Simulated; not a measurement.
# Geometry relaxation, with input and output: Ir

Ir (Im-3m, 1 atom in the cell), computed with DFT, PBE, PAW with the program's default frozen-core files, scalar-relativistic, no spin polarisation.

The structure was built on a prototype by a generator; it need not be a known phase. It belongs to a series of runs on one base structure; here: cell relaxed at zero pressure. Figures and captions count atoms from 1; the log counts them from 0 in places.

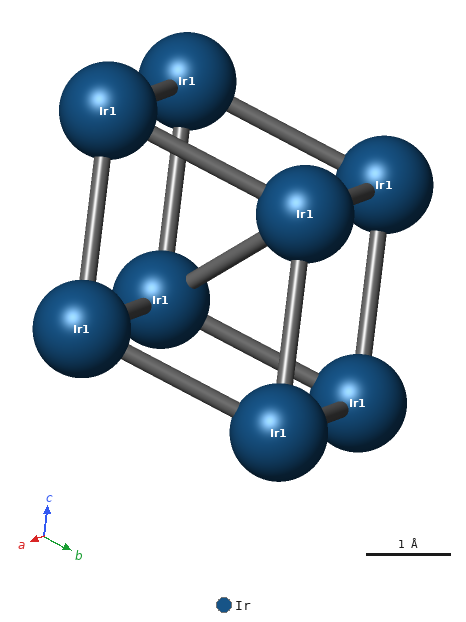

Figure 1. The structure as given in the input (ball-and-stick view of the cell of the calculation, seen slightly off an axis; atoms are numbered from 1 in the order of the input).

Input file:
```yaml
crystal:
  lattice:
    - [-1.536405571, 1.536405571, 1.536405571]
    - [1.536405571, -1.536405571, 1.536405571]
    - [1.536405571, 1.536405571, -1.536405571]
  atoms:
    - { symbol: Ir, position: [0.0, 0.0, 0.0] }
kpoints:
  mp_grid: { grid: [17, 17, 17] }
scf:
  occupations: { method: fermi_dirac, width: 0.05 }
hamiltonian:
  xc: pbe
  pseudopotentials: { kind: paw }
output:
  forces: true
  stress: true
relax:
  f_tol: 0.005
  max_steps: 40
  cell: {}
```

Launched with:
```bash
dft run input.yaml --threads 1 --pin off --max-ram 2048MiB --backend cpu --events-out ev --progress --plain --runs-dir out
```

Log:
```
Engine: dft, aarch64-unknown-linux-gnu
Pseudopotentials: kind: paw
Pseudopotential: Ir, paw, valence charge 17, recommended cutoff 420 eV (normal), Ir.paw
Functional definition: PBE
  parameter kappa = 0.804
  parameter beta = 0.06672455060314922
  exchange = pbe_x(kappa = kappa, mu = beta*pi^2/3)
  correlation = pbe_c(beta = beta)
Crystal: 1 atoms, lattice volume = 14.507 Å³
Basis set: ecut = 420 eV, 321 PW (Γ), exchange–correlation on 36×36×36 points (8 copies of the dense FFT grid, shifted against one another)
Bands: 13, of which v1, the nominal top of the filled ones, is band 9 counted from 1 (8 counted from 0)
Symmetry: 48 space group operations
Space group: Im-3m (ITA 229), of the structure as read, at distance tolerance 2.4e-5 Å
k-points: 165 of 4913
Non-local potential: Ir, projectors of the file, l = 0: 3, l = 1: 2, l = 2: 2, l = 3: 1
PAW form: soft (Blöchl's): semilocal exchange-correlation on the pseudo side does not see the compensation charge
PAW one-centre angular grid: Ir, 590 points (default); XC on 64 Gauss nodes
Initial density: superposition of atomic densities (neutral atoms: chi_scale 0, normalization atom), corrected by the library's trained network
Initial wavefunctions: pseudopotential atomic-orbital guess
Functional: x = pbe(κ = 0.804, μ = 0.2195149727645171), c = pbe(β = 0.06672455060314922)
SCF iter   1: F=—  HF=-11934.659851 eV  |F-HF|=—  |Δ(HF+E_count)|=         —  Δρ=5.60e-3  dr2=1.84e-3  ethr=1.77e-3  ⟨swp⟩=5.1  Hψ=11008  notcnv=0
preconditioner: auto → none  [metal: Δε(μ)=0.005 eV  Ē_g=13.752 eV  σ=0.050 eV  W_gap=0.02  n_scr=0 (ndim 8)  ℏωp=29.2 eV  f_vac=0.000  D(μ)=2.74/eV (n_scr^D=54)]
SCF iter   2: F=—  HF=-11934.660112 eV  |F-HF|=—  |Δ(HF+E_count)|=   2.61e-4  Δρ=2.46e-3  dr2=1.89e-4  ethr=1.08e-5  ⟨swp⟩=2.4  Hψ=4237  notcnv=0
SCF iter   3: F=—  HF=-11934.660331 eV  |F-HF|=—  |Δ(HF+E_count)|=   2.19e-4  Δρ=1.19e-3  dr2=4.09e-5  ethr=1.11e-6  ⟨swp⟩=2.2  Hψ=2970  notcnv=0
SCF iter   4: F=—  HF=-11934.660405 eV  |F-HF|=—  |Δ(HF+E_count)|=   7.39e-5  Δρ=4.52e-5  dr2=1.04e-7  ethr=2.40e-7  ⟨swp⟩=2.0  Hψ=2734  notcnv=0
iter 5 did not close the SCF: its close was put off for the readings that it lacked (scf_convergence_deferred on its scf_iter line)
SCF iter   5: F=-11934.660405 eV  HF=-11934.660405 eV  |F-HF|=3.64e-12  |Δ(HF+E_count)|=   5.73e-8  Δρ=8.13e-6  dr2=1.87e-9  ethr=6.11e-10  ⟨swp⟩=2.5  Hψ=3537  notcnv=0
SCF iter   6: F=-11934.660405 eV  HF=-11934.660405 eV  |F-HF|=6.18e-11  |Δ(HF+E_count)|=  2.60e-10  Δρ=8.55e-7  dr2=8.54e-11  ethr=1.10e-11  ⟨swp⟩=1.2  Hψ=6402  notcnv=0
SCF 1 converged in 6 iterations: F = -11934.660405 eV  dr2 = 8.54e-11
  greatest PAW one-centre occupation: 1.000 electrons in one spin orbital (limit 2), on the Ir atom at site 0 (counted from 0), in its partial waves of l = 0
relax step   1: F+E_penalty+E_count = -11934.66040518 eV  Δ(F+E_penalty+E_count) = +0.000e0 eV  max|allowed force component| = 0.000e0 eV/Å  Δτ_max = 0.0000 Å  P = +12.278 GPa  Ω = 14.507 Å³  (6 SCF iters, dr2 threshold 1.00e-7 eV, accepted)
Crystal: 1 atoms, lattice volume = 15.998 Å³
Initial density: handed on by an earlier stage of this run
Initial wavefunctions: those handed on with the density
iter 1 solved again at ethr=7.50e-6 eV; its pass at ethr=3.10e-3 eV (dr2=1.28e-3 eV) is discarded
SCF iter   1: F=—  HF=-11934.628875 eV  |F-HF|=—  |Δ(HF+E_count)|=         —  Δρ=3.29e-3  dr2=1.33e-3  ethr=7.50e-6  ⟨swp⟩=1.7  Hψ=15381  notcnv=0
preconditioner: auto → none  [metal: Δε(μ)=0.002 eV  Ē_g=12.663 eV  σ=0.050 eV  W_gap=0.01  n_scr=0 (ndim 8)  ℏωp=27.9 eV  f_vac=0.000  D(μ)=3.12/eV (n_scr^D=54)]
SCF iter   2: F=—  HF=-11934.628636 eV  |F-HF|=—  |Δ(HF+E_count)|=   2.38e-4  Δρ=1.34e-3  dr2=8.27e-5  ethr=7.50e-6  ⟨swp⟩=2.0  Hψ=2914  notcnv=0
SCF iter   3: F=—  HF=-11934.628666 eV  |F-HF|=—  |Δ(HF+E_count)|=   2.96e-5  Δρ=6.08e-4  dr2=1.30e-5  ethr=4.86e-7  ⟨swp⟩=2.4  Hψ=3467  notcnv=0
SCF iter   4: F=—  HF=-11934.628681 eV  |F-HF|=—  |Δ(HF+E_count)|=   1.54e-5  Δρ=1.86e-4  dr2=1.20e-6  ethr=7.66e-8  ⟨swp⟩=1.1  Hψ=2170  notcnv=0
SCF iter   5: F=-11934.628683 eV  HF=-11934.628683 eV  |F-HF|=2.94e-8  |Δ(HF+E_count)|=   1.44e-6  Δρ=2.72e-5  dr2=2.56e-8  ethr=5.88e-10  ⟨swp⟩=3.0  Hψ=8350  notcnv=0
SCF 2 converged in 5 iterations: F = -11934.628683 eV  dr2 = 2.56e-8
relax step   2: F+E_penalty+E_count = -11934.62868277 eV  Δ(F+E_penalty+E_count) = +3.172e-2 eV  max|allowed force component| = 0.000e0 eV/Å  Δτ_max = 0.0000 Å  P = -16.102 GPa  Ω = 15.998 Å³  energy of the carried Pulay correction = -7.421e-4 eV  (5 SCF iters, dr2 threshold 1.00e-7 eV, rejected (line search))
Crystal: 1 atoms, lattice volume = 15.117 Å³
iter 1 solved again at ethr=3.56e-6 eV; its pass at ethr=3.10e-3 eV (dr2=6.05e-4 eV) is discarded
SCF iter   1: F=—  HF=-11934.679811 eV  |F-HF|=—  |Δ(HF+E_count)|=         —  Δρ=2.03e-3  dr2=4.89e-4  ethr=3.56e-6  ⟨swp⟩=1.2  Hψ=15052  notcnv=0
preconditioner: auto → none  [metal: Δε(μ)=0.004 eV  Ē_g=13.271 eV  σ=0.050 eV  W_gap=0.02  n_scr=0 (ndim 8)  ℏωp=28.7 eV  f_vac=0.000  D(μ)=2.90/eV (n_scr^D=54)]
SCF iter   2: F=—  HF=-11934.679690 eV  |F-HF|=—  |Δ(HF+E_count)|=   1.21e-4  Δρ=7.37e-4  dr2=2.08e-5  ethr=2.87e-6  ⟨swp⟩=2.0  Hψ=2913  notcnv=0
SCF iter   3: F=—  HF=-11934.679696 eV  |F-HF|=—  |Δ(HF+E_count)|=   5.92e-6  Δρ=3.42e-4  dr2=3.70e-6  ethr=1.22e-7  ⟨swp⟩=2.0  Hψ=3380  notcnv=0
SCF iter   4: F=—  HF=-11934.679702 eV  |F-HF|=—  |Δ(HF+E_count)|=   6.31e-6  Δρ=1.08e-4  dr2=3.68e-7  ethr=2.17e-8  ⟨swp⟩=1.0  Hψ=2148  notcnv=0
SCF iter   5: F=—  HF=-11934.679703 eV  |F-HF|=—  |Δ(HF+E_count)|=   1.04e-6  Δρ=1.62e-5  dr2=8.29e-9  ethr=2.16e-9  ⟨swp⟩=2.0  Hψ=3252  notcnv=0
SCF iter   6: F=—  HF=-11934.679703 eV  |F-HF|=—  |Δ(HF+E_count)|=   9.86e-9  Δρ=1.38e-6  dr2=5.76e-11  ethr=4.87e-11  ⟨swp⟩=2.4  Hψ=3440  notcnv=0
SCF iter   7: F=-11934.679703 eV  HF=-11934.679703 eV  |F-HF|=3.64e-12  |Δ(HF+E_count)|=  6.55e-11  Δρ=6.67e-8  dr2=2.21e-13  ethr=1.00e-12  ⟨swp⟩=5.0  Hψ=7907  notcnv=0
SCF 3 converged in 7 iterations: F = -11934.679703 eV  dr2 = 2.21e-13
relax step   3: F+E_penalty+E_count = -11934.67970302 eV  Δ(F+E_penalty+E_count) = -1.930e-2 eV  max|allowed force component| = 0.000e0 eV/Å  Δτ_max = 0.0000 Å  P = -1.411 GPa  Ω = 15.117 Å³  energy of the carried Pulay correction = -3.124e-4 eV  (7 SCF iters, accepted)
Crystal: 1 atoms, lattice volume = 15.046 Å³
iter 1 solved again at ethr=9.48e-9 eV; its pass at ethr=3.10e-3 eV (dr2=1.61e-6 eV) is discarded
SCF iter   1: F=—  HF=-11934.680048 eV  |F-HF|=—  |Δ(HF+E_count)|=         —  Δρ=1.48e-4  dr2=2.26e-6  ethr=9.48e-9  ⟨swp⟩=3.3  Hψ=14942  notcnv=0
preconditioner: auto → none  [metal: Δε(μ)=0.004 eV  Ē_g=13.328 eV  σ=0.050 eV  W_gap=0.02  n_scr=0 (ndim 8)  ℏωp=28.7 eV  f_vac=0.000  D(μ)=2.88/eV (n_scr^D=54)]
SCF iter   2: F=—  HF=-11934.680049 eV  |F-HF|=—  |Δ(HF+E_count)|=   1.33e-6  Δρ=6.04e-5  dr2=1.31e-7  ethr=9.48e-9  ⟨swp⟩=2.0  Hψ=2954  notcnv=0
SCF iter   3: F=-11934.680049 eV  HF=-11934.680049 eV  |F-HF|=3.25e-8  |Δ(HF+E_count)|=   8.89e-8  Δρ=2.69e-5  dr2=2.24e-8  ethr=5.88e-10  ⟨swp⟩=3.7  Hψ=5851  notcnv=0
SCF 4 converged in 3 iterations: F = -11934.680049 eV  dr2 = 2.24e-8
relax step   4: F+E_penalty+E_count = -11934.68004919 eV  Δ(F+E_penalty+E_count) = -3.462e-4 eV  max|allowed force component| = 0.000e0 eV/Å  Δτ_max = 0.0000 Å  P = +0.013 GPa  Ω = 15.046 Å³  energy of the carried Pulay correction = -2.767e-4 eV  (3 SCF iters, dr2 threshold 1.00e-7 eV, accepted)
Basis set: ecut = 420 eV, 321 PW (Γ), exchange–correlation on 40×40×40 points (8 copies of the dense FFT grid, shifted against one another)
Initial wavefunctions: pseudopotential atomic-orbital guess (no wavefunctions were taken with the density)
iter 1 solved again at ethr=2.76e-8 eV; its pass at ethr=3.10e-3 eV (dr2=4.68e-6 eV) is discarded
SCF iter   1: F=—  HF=-11934.680247 eV  |F-HF|=—  |Δ(HF+E_count)|=         —  Δρ=3.43e-4  dr2=6.14e-7  ethr=2.76e-8  ⟨swp⟩=3.0  Hψ=16672  notcnv=0
preconditioner: auto → none  [metal: Δε(μ)=0.003 eV  Ē_g=13.329 eV  σ=0.050 eV  W_gap=0.02  n_scr=0 (ndim 8)  ℏωp=28.7 eV  f_vac=0.000  D(μ)=2.88/eV (n_scr^D=54)]
SCF iter   2: F=—  HF=-11934.680267 eV  |F-HF|=—  |Δ(HF+E_count)|=   1.99e-5  Δρ=1.71e-4  dr2=1.40e-7  ethr=3.61e-9  ⟨swp⟩=1.1  Hψ=2230  notcnv=0
SCF iter   3: F=—  HF=-11934.680275 eV  |F-HF|=—  |Δ(HF+E_count)|=   7.46e-6  Δρ=1.39e-5  dr2=1.47e-8  ethr=8.25e-10  ⟨swp⟩=2.0  Hψ=3503  notcnv=0
SCF iter   4: F=—  HF=-11934.680275 eV  |F-HF|=—  |Δ(HF+E_count)|=   2.21e-8  Δρ=2.36e-6  dr2=1.16e-10  ethr=8.65e-11  ⟨swp⟩=2.3  Hψ=3151  notcnv=0
SCF iter   5: F=-11934.680275 eV  HF=-11934.680275 eV  |F-HF|=0.00e0  |Δ(HF+E_count)|=  9.46e-10  Δρ=2.11e-7  dr2=2.46e-12  ethr=1.00e-12  ⟨swp⟩=5.0  Hψ=7819  notcnv=0
SCF 5 converged in 5 iterations: F = -11934.680275 eV  dr2 = 2.46e-12
relax step   5: F+E_penalty+E_count = -11934.68027490 eV  Δ(F+E_penalty+E_count) = -2.257e-4 eV  max|allowed force component| = 0.000e0 eV/Å  Δτ_max = 0.0000 Å  P = -0.020 GPa  Ω = 15.046 Å³  stress off target by 2.03e-2 GPa  SCF on the basis re-selected at this cell (its energy is not comparable with the rows above)  (5 SCF iters)
```

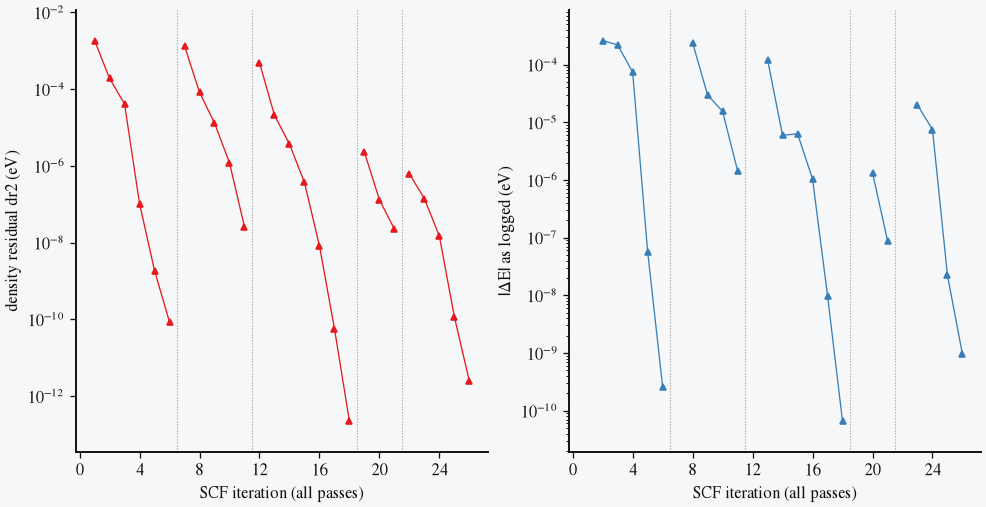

Figure 2. Convergence of the self-consistent field: density residual dr2 and size of the energy change against the SCF iteration. The dotted lines part the SCF passes of the relaxation: geometry steps, rejected trials and re-solves on a re-selected basis. The 5 passes take 3 to 7 iterations each, 26 in all.

```
basis re-selected at this cell: Δ(F+E_penalty+E_count) = -2.257e-4 eV, ΔP = -0.033 GPa vs the last step (what re-selecting the basis moved, of the pressure what is left beyond the Pulay correction that the steps carried, after the strain that the cell walked since its last selection, with what the two solves' SCF thresholds leave and, on support functions, any second-order correction that the steps lacked; it is no measure of the basis error at this ecutwfc). The dense FFT grid was sized anew with the basis: this SCF ran on 20×20×20 points, the steps before it on 18×18×18, so part of this shift can come from that change (see relax.cell in the input reference). This SCF's stress stands 2.03e-2 GPa from its target on what of the cell is left free (relax.cell.stress_tol is 5.00e-2 GPa) and its largest allowed force component is 0.00e0 eV/Å (relax.f_tol is 5.00e-3 eV/Å): within both
SCF converged after 5 iterations
Free energy (F): -11934.680275 eV
Harris-Foulkes:  -11934.680275 eV  (|F-HF|=0.00e0)
Internal energy: -11934.657779 eV  (E = F + TS)
E sigma→0 (E₀):  -11934.669027 eV
Entropy (-TS):   -0.022496 eV (-22.496 meV/atom)
Fermi energy:    23.673496 eV
--- Per-component energies (eV) ---
  E_band       = -107.968019
  E_kinetic    = 622.771023
  E_local      = -1137.811954  (includes V_loc(G=0)·N_el)
  E_nonlocal   = 73.288948
  E_hartree    = 432.596504
  E_xc         = -267.330588
  E_vxc        = -299.218049  (∫ρ·V_xc dr)
  E_paw        = -9223.642430  (= ΣΔE_a)
  E_vpaw       = -232.191006  (= ΣTr[D̂ρ^β])
  E_aug_tail   = 0.000059  (compensation charges beyond the density's cutoff)
  E_ewald      = -2434.529340
  E_smearing   = -0.022496  (= −TS)
  E_closure    = -0.000000  (closes the sum)
  Σ components = -11934.680275   (vs F -11934.680275, Δ=0.00e0)
--- Forces (eV/Å), atoms counted from 1 ---
  atom   1  Ir     0.00000000    -0.00000000     0.00000000
  max |Σ_I F_I| component: 3.03e-32 eV/Å
--- Stress (GPa, compression-positive) ---
       -0.020275      -0.000000       0.000000
       -0.000000      -0.020275       0.000000
       -0.000000      -0.000000      -0.020275
  P = ⅓ Tr σ = -0.0203 GPa (-0.203 kbar)
--- Relaxed structure (4 steps of the walk, 3 accepted, 1 SCFs on fresh bases) ---
  F+E_penalty+E_count = -11934.68027490 eV   max|allowed force component| = 0.000e0 eV/Å   (the final SCF, on the basis selected at the relaxed cell)
  cell:  # Å, volume = 15.0457 Å³
    - [-1.5551939350114838, 1.5551939350114838, 1.5551939350114838]
    - [1.5551939350114838, -1.5551939350114838, 1.5551939350114838]
    - [1.5551939350114838, 1.5551939350114838, -1.5551939350114838]
  atoms:
    - { symbol: Ir, position: [0.0, 0.0, 0.0] }
```

Trajectory as extended XYZ (Å, eV, eV/Å), 5 frames, from step=1 to step=5:
```
1
Lattice="-1.5364 1.5364 1.5364 1.5364 -1.5364 1.5364 1.5364 1.5364 -1.5364" Properties=species:S:1:pos:R:3:forces:R:3 step=1 energy=-11934.66041 pressure_GPa=12.28
Ir    0.0000    0.0000    0.0000    0.0000   0.0000   0.0000
1
Lattice="-1.5873 1.5873 1.5873 1.5873 -1.5873 1.5873 1.5873 1.5873 -1.5873" Properties=species:S:1:pos:R:3:forces:R:3 step=2 energy=-11934.62868 pressure_GPa=-16.10 accepted=F
Ir    0.0000    0.0000    0.0000    0.0000   0.0000   0.0000
1
Lattice="-1.5576 1.5576 1.5576 1.5576 -1.5576 1.5576 1.5576 1.5576 -1.5576" Properties=species:S:1:pos:R:3:forces:R:3 step=3 energy=-11934.67970 pressure_GPa=-1.41
Ir    0.0000    0.0000    0.0000    0.0000   0.0000   0.0000
1
Lattice="-1.5552 1.5552 1.5552 1.5552 -1.5552 1.5552 1.5552 1.5552 -1.5552" Properties=species:S:1:pos:R:3:forces:R:3 step=4 energy=-11934.68005 pressure_GPa=0.01
Ir    0.0000    0.0000    0.0000    0.0000   0.0000   0.0000
1
Lattice="-1.5552 1.5552 1.5552 1.5552 -1.5552 1.5552 1.5552 1.5552 -1.5552" Properties=species:S:1:pos:R:3:forces:R:3 step=5 energy=-11934.68028 pressure_GPa=-0.02
Ir    0.0000    0.0000    0.0000    0.0000   0.0000   0.0000
```

Results in brief:

| quantity | value |
| --- | --- |
| outcome | converged |
| space group (tolerance 0.01 Å) | Im-3m (229) |
| electrons treated | 17 |
| free energy | −11934.6803 eV |
| Fermi energy | 23.673 eV |
| pressure | −0.02 GPa |
| final volume | 15.05 Å³ |
| largest force (length of the vector) at the end | under 0.001 eV/Å |
| final cell | a = 2.694 Å, b = 2.694 Å, c = 2.694 Å, α = 109.47°, β = 109.47°, γ = 109.47° |
| hardware | 1 thread of Arm Neoverse V2, 24 GiB of memory available, shared host |
| wall time | 5.9 s |
| peak memory | 0.3 GiB |

Notes:

Spin–orbit coupling is left out, which matters for Ir.
